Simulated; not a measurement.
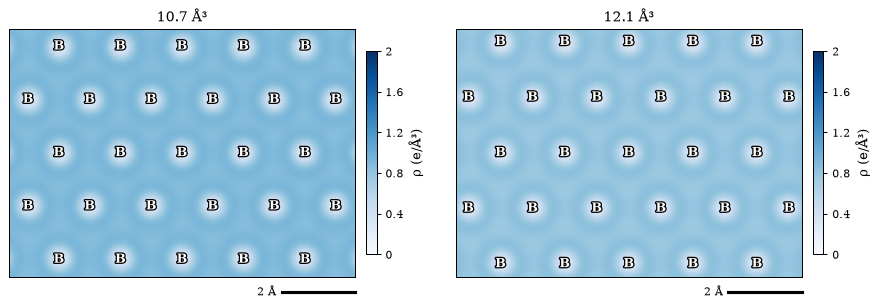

B. The valence pseudo-density of cells scaled evenly to different volumes (given per atom above each panel), on the (001) plane of each (indices in the axes of the cell below), at one length scale and on one colour scale.

A generated structure, not necessarily the stable one.

Computed with DFT, PBE, plane waves (420 eV) with PAW, scalar-relativistic.

Core electrons are frozen (PAW), and the valence fields are smoothed inside the atomic spheres.

The largest cell:

```
B
1.0
     1.73776    0.00000    0.00000
    -0.86888    1.50494    0.00000
     0.00000    0.00000   18.56948
B
4
Direct
  0.00000 0.00000 0.00000
  0.00000 0.00000 0.50000
  0.33333 0.66667 0.25000
  0.66667 0.33333 0.75000
```

| volume (Å³/atom) | B–B contact in the plane (Å) | ρ at its midpoint (e/Å³) | 
| --- | --- | --- |
| 10.74 | 1.668 | 0.897 | 
| 11.67 | 1.715 | ? | 
| 12.14 | 1.738 | 0.792 | 

### Estimate the missing row, and compare with the calculation.

Over the known rows ln ρ falls by 1.78 per Å of B–B distance (the line through the two), which gives 0.825 e/Å³ at 1.715 Å; the calculation gives 0.829 e/Å³.

Run times: 3 timed runs behind this (inputs of 4 atoms) took 5.3 to 7.2 s of wall time each, on one thread of Intel Xeon Platinum 8259CL (Skylake/Cascade Lake). Launch command: `dft run input.yaml --threads 1 --pin off --max-ram 3584MiB --backend cpu --events-out ev --progress --plain --runs-dir out`. The hosts were shared, so the times are rough. The program was a development build.
